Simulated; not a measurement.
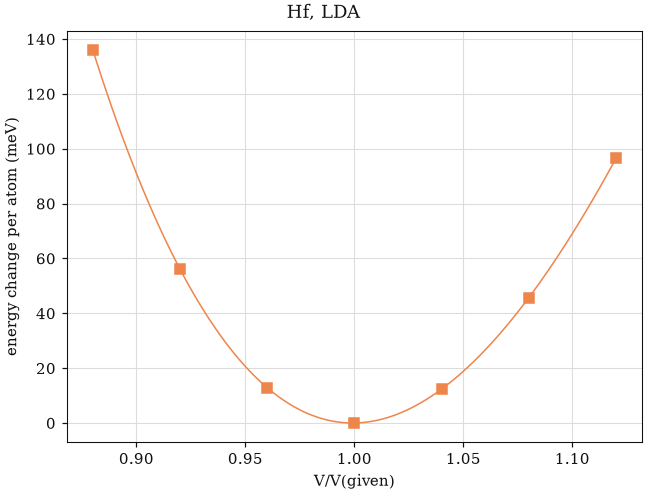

The picture above shows the energy change per atom against V/V(given) for Hf, space group P6/mmm (No. 191).

Structure:
```yaml
crystal:
  lattice:
    - [4.85798, 0.00000, 0.00000]
    - [-2.42899, 4.20713, 0.00000]
    - [0.00000, 0.00000, 3.02788]
  atoms:
    - { symbol: Hf, position: [0.00000, 0.00000, 0.00000] }
    - { symbol: Hf, position: [0.33333, 0.66667, 0.50000] }
    - { symbol: Hf, position: [0.66667, 0.33333, 0.50000] }
```

How it was computed, with an electronic-structure code: plane-wave DFT, scalar-relativistic PAW made under PBE with cores redone for the functional, no dispersion; the given relaxed cell is scaled uniformly, energy at zero smearing counts from the unscaled cell, pressure at the given Fermi-Dirac smearing is positive in compression. Level: LDA, no spin polarisation.

| setting | value |
| --- | --- |
| wave cutoff | 420 eV |
| smearing width | 0.1 eV |
| k mesh | 9×9×12 |

V(given) is 20.63 Å³/atom.

From this curve and the settings, what does the calculation give for the pressure at the same points?

The pressure falls from 19.60 GPa at V/V(given) 0.88 to −11.20 GPa at 1.12, and changes sign near 1.00.

| V/V(given) | pressure (GPa) |
| --- | --- |
| 0.88 | 19.60 |
| 0.92 | 11.81 |
| 0.96 | 5.36 |
| 1.00 | 0.01 |
| 1.04 | −4.44 |
| 1.08 | −8.13 |
| 1.12 | −11.20 |

Run times: 7 timed runs behind this (inputs of 3 atoms) took 6.7 to 9 s of wall time each (median 8.1 s), on 2 threads of Arm Neoverse V1. The hosts were shared, and the program was a development build.
